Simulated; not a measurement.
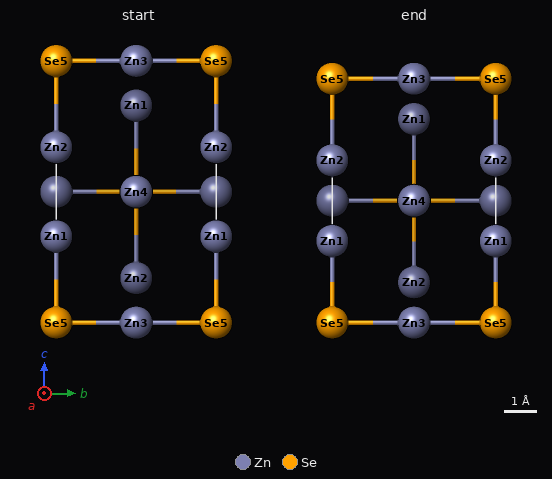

The structure of crystalline Zn₄Se (a generated structure, set up in I4/mmm) before (left) and after (right) a relaxation, at one scale.

The picture is a ball-and-stick view of the conventional cell (2 times the calculation's cell), seen along the a axis. Lengths and directions refer to the drawn axes.

All numbers below come from DFT PBE, scalar-relativistic, plane waves, PAW. Settings: plane-wave cutoff 420 eV; k-point mesh 10 × 10 × 10; occupations gaussian; smearing width 0.1 eV; no spin polarisation; cell and atoms relaxed; force threshold 0.01 eV/Å; at most 80 steps.

Summarise the run.

Answer. The largest moves relative to the cell, 0.040 Å, are those of Zn1 and Zn2. Zn1 goes along +c. Se stays in place. The drawn cell changes as follows: a = b 5.077 → 5.190 Å (+2.2 %), c 8.307 → 7.741 Å (−6.8 %); the volume changes by −2.6 %. Among the contacts that change: Zn1–Se5 2.739 → 2.592 Å, Zn3–Se5 2.538 → 2.595 Å. The space group stays I4/mmm (No. 139). After 6 accepted moves (8 points after the start) the energy has fallen by 7.6 meV per atom. Largest force component: 0.0028 eV/Å at the start, 0.0047 eV/Å at the end. The pressure goes from −0.01 to 0.01 GPa. The line search rejected the trial step at point 4 of the run, counted from 0. At 1 point the geometry stayed and the basis and grid were re-selected for the new cell (energy shift of 0.2 meV per atom at most each time).

The PBE cell relaxation behind this (5 atoms in its input) needed 5 min of wall time on one thread of Arm Neoverse V2, with a peak memory of 0.6 GiB. The command was `dft run input.yaml --threads 1 --pin off --max-ram 2560MiB --backend cpu --events-out ev --progress --plain --runs-dir out`. The host was shared, so the time is rough. The program was a development build.
